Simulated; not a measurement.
System: MoSe₂.

Calculation: relaxed lattice of one prototype by several density functionals, zero stress, symmetry kept, spin-unpolarised plane waves.

- prototype: 3R (MoS2) bulk
- atoms in cell: 3
- periodic directions: 3

What does the calculation give for the volume per atom by functional? The cases: PBE-D3(BJ); r2SCAN+rVV10; PBE-D4.

PBE-D3(BJ) gives 19.695 Å³, PBE-D4 19.853 Å³ and r2SCAN+rVV10 20.642 Å³.

```tsv
functional	volume per atom (Å³)	lattice constant a (Å)	lattice constant c (Å)
PBE-D3(BJ)	19.695	3.283	18.995
r2SCAN+rVV10	20.642	3.308	19.599
PBE-D4	19.853	3.286	19.109
```

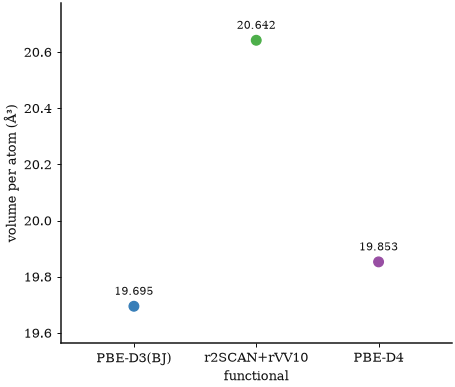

Time and hardware: 3 timed runs behind this (inputs of 3 atoms) needed 26 to 93 s of wall time each, on 2 threads of Intel Xeon Platinum 8375C (Ice Lake). The hosts were shared, so the times are rough. The program was a development build.
